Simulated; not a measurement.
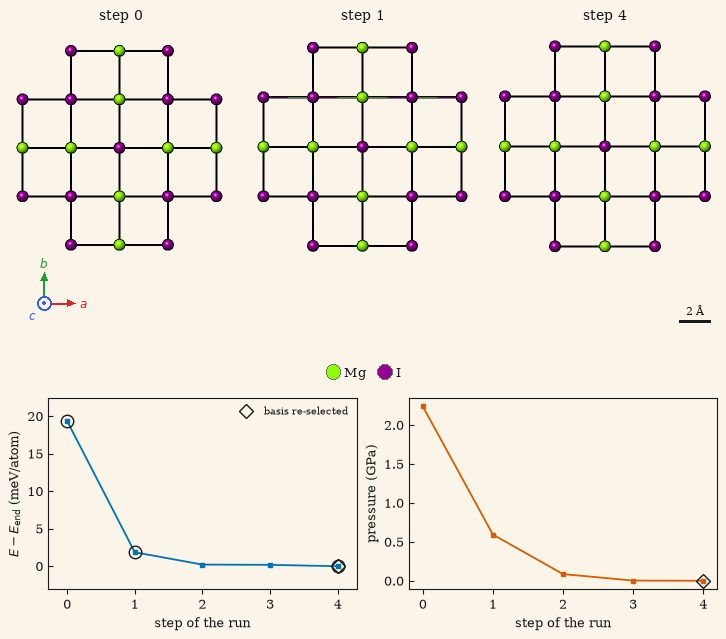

Frames of a relaxation of crystalline MgI (built on the rock salt_225 type), marked on the history of the run. A ball-and-stick model of the conventional cell (4 times the calculation's cell), seen along the c axis. Lengths and directions refer to the drawn axes.

Case: rock salt type (Fm-3m, No. 225).

The calculation used an electronic-structure code, DFT PBE, scalar-relativistic, plane waves, PAW. Set-up: plane-wave cutoff 420 eV; k-point mesh 16 × 16 × 16; occupations gaussian; smearing width 0.1 eV; no spin polarisation; cell and atoms relaxed; force threshold 0.01 eV/Å; at most 80 steps.

### What happens along the run?

The atoms keep their places relative to the cell (all moves are under 0.005 Å). The volume changes by +9.7 %, with a = b = c 6.286 → 6.484 Å (+3.1 %). Near-neighbour distances that change, for instance: I–Mg 3.143 → 3.242 Å. The space group stays Fm-3m (No. 225). Over 3 accepted moves (4 points after the start) the energy falls by 19.4 meV per atom. All forces vanish by symmetry, so only the cell relaxes. Pressure: 2.24 GPa at the start and 0.00 GPa at the end. The SCF was repeated once at an unchanged geometry on a basis and grid sized afresh for the cell, which shifted the energy by 0.2 meV per atom at most. Energy changes below include the shifts from bases selected anew. From step 0 to 1: volume +6.7 %, energy −17.5 meV per atom. From step 1 to 4: volume +2.9 %, energy −1.9 meV per atom.

```tsv
step	E − E(0), meV/atom	pressure, GPa	volume, Å³/atom	note
0	0.00	2.24	31.052	
1	-17.50	0.59	33.118	
2	-19.15	0.09	33.934	
3	-19.18	0.00	34.078	
4	-19.37	0.00	34.078	same geometry, new basis
```

The PBE cell relaxation behind this (2 atoms in its input) took 41 s (wall time) on one thread of Intel Xeon 6975P-C (Granite Rapids), with a peak memory of 0.48 GiB. Command: `dft run input.yaml --threads 1 --pin off --max-ram 2560MiB --backend cpu --events-out ev --progress --plain --runs-dir out`. The host was shared, and the program was a development build.
